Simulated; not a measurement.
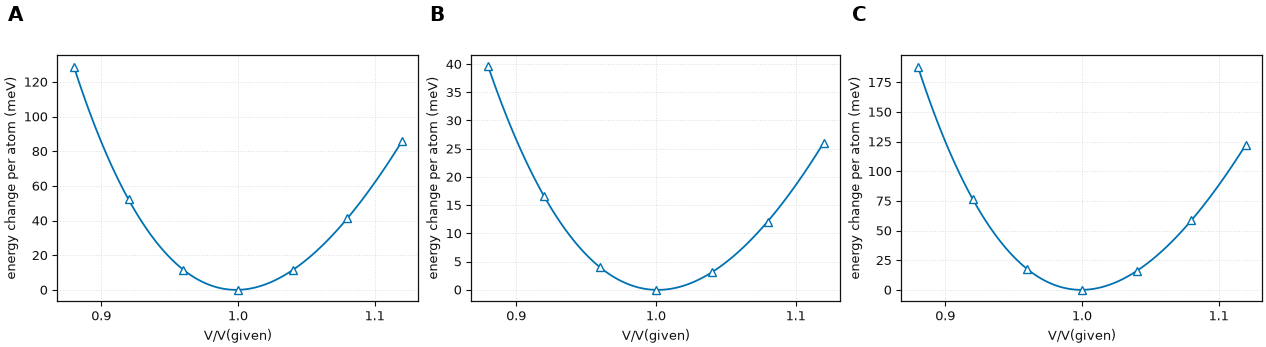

Each panel shows the energy change per atom against V/V(given) for one of these solids: Co, Fd-3m (No. 227), 13.7 Å³/atom; Fe, P6_3/mmc (No. 194), 9.5 Å³/atom; Yb, Fm-3m (No. 225), 29.6 Å³/atom.

Calculation: plane-wave DFT, scalar-relativistic PAW made under PBE with cores redone for the functional, no dispersion; the given relaxed cell is scaled uniformly, energy at zero smearing counts from the unscaled cell, pressure at the given Fermi-Dirac smearing is positive in compression. Level: LDA, spin-polarised. The state reached is without moments.

> Which panel belongs to which solid?

A is Co (energy change per atom from 0 meV to 129 meV, V0 13.72 Å³/atom, B0 168 GPa); B is Yb (energy change per atom from 0.00 meV to 39.57 meV, V0 29.66 Å³/atom, B0 23.9 GPa); C is Fe (energy change per atom from 0 meV to 188 meV, V0 9.543 Å³/atom, B0 349 GPa).

For Co, limits of the calculation: search for a lower magnetic state is off.

For Fe, limits of the calculation: search for a lower magnetic state is off.

Time and hardware: 21 timed runs behind this needed 4 to 34 s of wall time each (median 14 s), on 2 to 4 threads of Arm Neoverse V1 (where recorded). Some hosts were shared, and the program was a development build.
